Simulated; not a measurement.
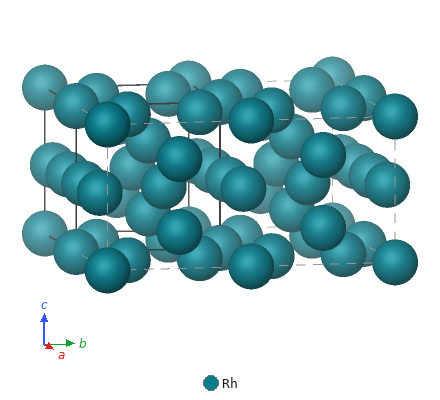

The structure; the drawing may span several cells.

Structure (in its standard cell), the input geometry of an electronic-structure calculation (not necessarily at equilibrium); the starting structure was generated, so it need not be a known form of this composition:

```xyz
8
Lattice="4.9756 0.0000 0.0000 0.0000 4.9756 0.0000 0.0000 0.0000 4.9756" Properties=species:S:1:pos:R:3 pbc="T T T"
Rh    0.0000    0.0000    0.0000
Rh    2.4878    2.4878    2.4878
Rh    1.2439    0.0000    2.4878
Rh    3.7317    0.0000    2.4878
Rh    2.4878    1.2439    0.0000
Rh    2.4878    3.7317    0.0000
Rh    0.0000    2.4878    1.2439
Rh    0.0000    2.4878    3.7317
```

> What does the kinematic electron diffraction pattern along [111] look like at 120 kV (B = 0.5 Å²)?

The spots form a hexagonal net with both shortest vectors at d = 3.52 Å, 60.0° apart. They are 1 -1 0 (itself too weak to see) and 1 0 -1 (itself too weak to see). The pattern has symmetry 6mm. Reflections such as 0 1 -1, 1 -1 0, 1 0 -1 are allowed by the space group alone, but for these atoms absent or too weak to see.

Strongest reflections with d > 1.08 Å, one of each family (|F|² from tabulated Gaussian fits of the electron scattering factors, times a small damping for the curvature of the Ewald sphere):

```
    hkl  d (Å)  I (strongest = 100)
2 -1 -1  2.031                  100
3 -1 -2  1.330                   40
```

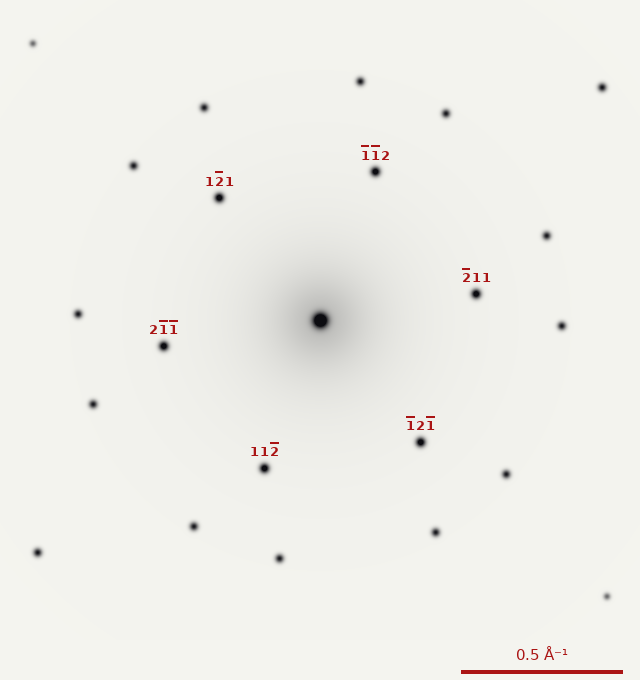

Calculated pattern, seen from the source side with [111] pointing towards the source.

Time and hardware: the run behind this (8 atoms in its input) took 3 s of wall time on 4 threads of Arm Neoverse V1, with a peak memory of 0.56 GiB. Command: `dft run input.yaml --threads 4 --pin off --max-ram 8192MiB --backend cpu --events-out ev --progress --plain --runs-dir out`. The host was shared with other jobs. The program was a development build.
